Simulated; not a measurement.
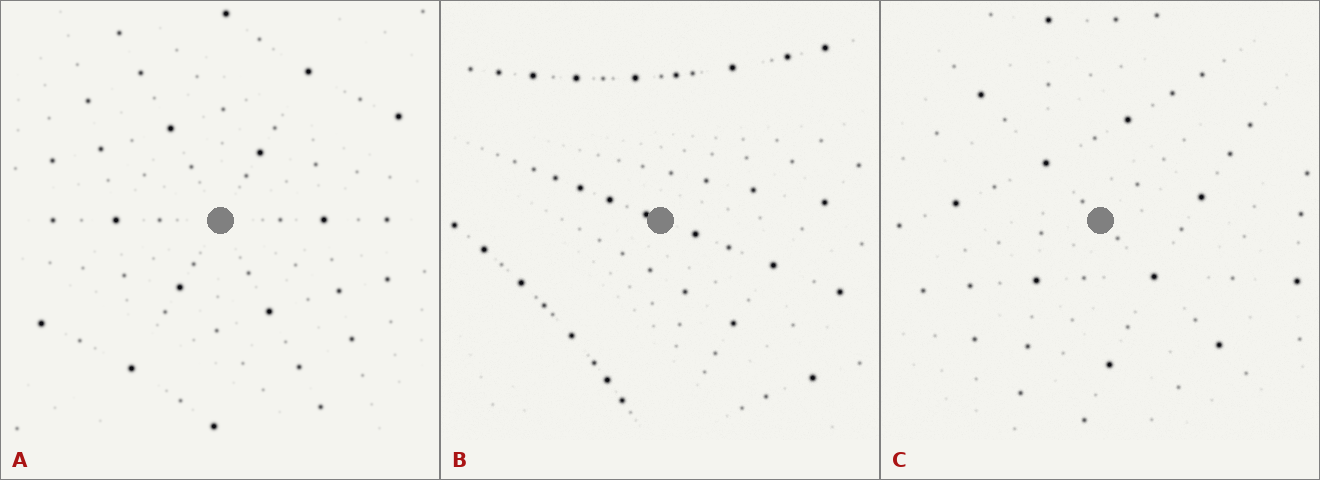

Simulated back-reflection Laue patterns (white X-rays, 0.45 to 2.2 Å, flat plate covering ±45° about the beam, kinematic intensities, seen from the source). Crystal: C, space group Fmmm (No. 69), a = 2.46 Å, b = 4.25 Å, c = 7.11 Å. Structure: the end point of a relaxation with DFT r2SCAN, scalar-relativistic, plane waves, PAW; the starting structure was generated, so it need not be a known form of this composition.

```json
{"atom": "C", "site": "8h", "symmetry": "m2m", "x": "0.5000", "y": "0.6667", "z": "0.0000"}
```

The directions [100], [110], [111] point towards the source, in some order. Which is which?

A: [100], symmetry 2mm (a twofold axis with two mirror lines). B: [111], symmetry 1 (no symmetry). C: [110], symmetry m (one mirror line). The Laue class is mmm.

The r2SCAN cell relaxation behind this (2 atoms in its input) took 82 s on one thread (processor not recorded). The program was a development build.
